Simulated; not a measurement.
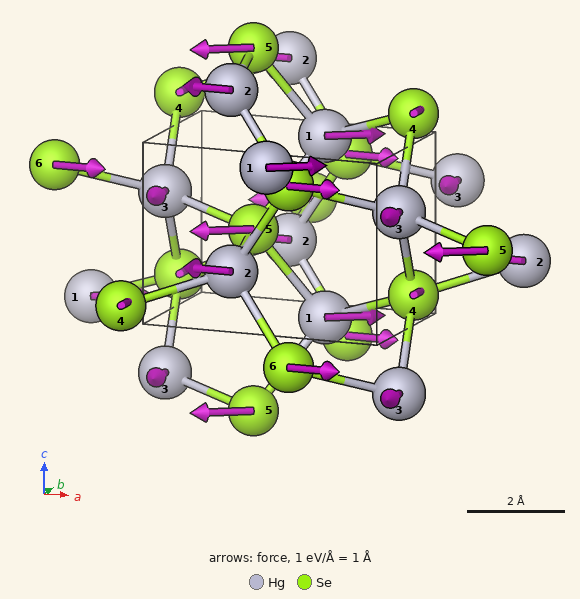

Starting geometry of a crystal of HgSe (a generated structure, set up in P3_121) (coarse preliminary run) with the computed forces as purple arrows. Style: ball-and-stick. Shown: the cell of the calculation, slightly off an axis.

Theory: DFT PBE, scalar-relativistic, plane waves, PAW. (plane-wave cutoff 420 eV; k-point mesh 3 × 3 × 4; occupations gaussian; smearing width 0.1 eV; no spin polarisation; cell and atoms relaxed; force threshold 0.04 eV/Å; at most 70 steps)

Is this structure relaxed? If not, where do the atoms go?

Answer. It isn't relaxed: the largest force vector, on Se atoms, is 1.41 eV/Å. The final displacements follow the starting forces only in part (cosine between the two patterns 0.40). The largest moves relative to the cell, 0.27 Å, are those of Hg1, Hg2 and Hg3. Hg3 goes along −b. Largest moves by element: Hg 0.27 Å, Se 0.10 Å. The drawn cell changes as follows: a = b 6.416 → 6.863 Å (+7.0 %), c 3.784 → 4.364 Å (+15.3 %); the volume changes by +32.0 %. Some distances before and after: Hg1–Se5 2.461 → 2.864 Å, Hg1–Se4 2.502 → 2.627 Å. Bond angles that change, for instance: Se4–Hg2–Se5 122.1° → 136.4°, Hg1–Se6–Hg3 122.1° → 108.8°, Hg1–Se6–Hg2 120.2° → 126.0°. The space group stays P3_121 (No. 152). The energy falls by 453 meV per atom in 8 accepted moves (10 points after the start). Largest force component: 1.4 eV/Å at the start, 0.031 eV/Å at the end. The pressure goes from 24.96 to −0.03 GPa. The SCF was repeated twice at an unchanged geometry on a basis and grid sized afresh for the cell, which shifted the energy by 3.4 meV per atom at most. The run took 2.1 min on 1 thread of Arm Neoverse V1 (shared host), peak memory 0.44 GiB.

Limits of the set-up: the k-point mesh may be coarse for a cell with partly filled bands.
